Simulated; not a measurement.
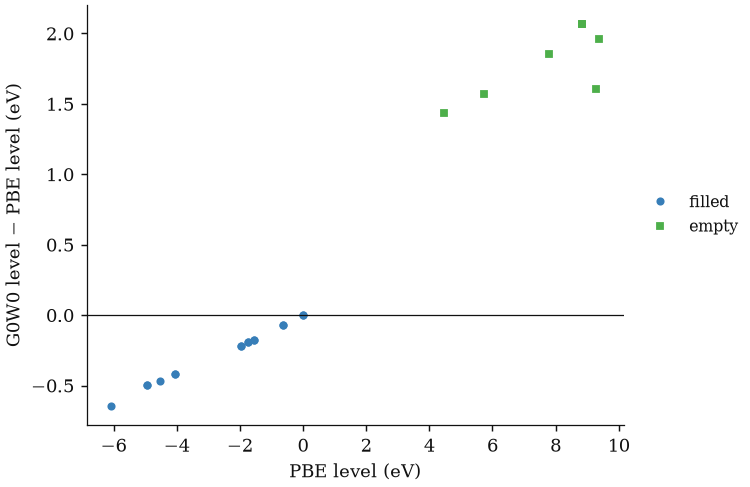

Change of each level from PBE to G0W0 against its PBE energy, both sets counted from their own valence top. Levels over 8 eV under the top or 5 eV above the conduction bottom aren't drawn.

System: zincblende BN, space group F-43m, 2 atoms in the primitive cell, relaxed with r2SCAN; cubic a = 3.610 Å. Starting point: PBE, built-in PAW set, no spin polarisation, no spin-orbit coupling, 6×6×6 k mesh, 420 eV cutoff, fixed occupations. Many-body step: G0W0 with empty bands 35, screening cutoff 120 eV and frequency treatment contour deformation.

Q: By how much does the gap open?

A: Over the k points that were corrected, the smallest gap goes from 4.47 eV in PBE (Γ to X) to 5.91 eV in G0W0 (Γ to X), a change of +1.44 eV (+32 %).

Q: Is the correction a rigid shift of the empty levels?

A: Counted from the valence top, the lowest empty level moves by +2.07 eV at Γ, +1.44 eV at X and +1.86 eV at L; over the 8 points that were corrected the shifts run from +1.44 to +2.07 eV: a spread of 0.63 eV on a mean of 1.82 eV, so one scissor shift doesn't describe this level. Only two empty levels a point were corrected, so a higher one could drop under them. The top filled level also moves against the valence top, by −0.50 eV at X.

Q: What are the quasiparticle weights at the band edges?

A: The quasiparticle weight (renormalisation factor) lies between 0.81 and 0.85 for the top filled and first empty levels.

```
k point  PBE direct gap (eV)  G0W0 direct gap (eV)
      Γ                 8.85                 10.92
      X                 9.40                 11.33
      L                12.15                 14.23
```

The k mesh is coarse (spacing up to 0.50 Å⁻¹), so the values aren't converged. The usual form of BN is layered hexagonal. Bands, cutoffs and mesh are finite, so these values aren't at the basis limit.

Timing: the run behind this (2 atoms in its input) took 3.2 s of wall time on 2 threads of Arm Neoverse V1, with a peak memory of 0.21 GiB. The command was `dft run input.yaml --threads 2 --pin off --max-ram 2211MiB --backend cpu --events-out ev --progress --plain --runs-dir out`. The host was shared, so the time is rough. The program was a development build.
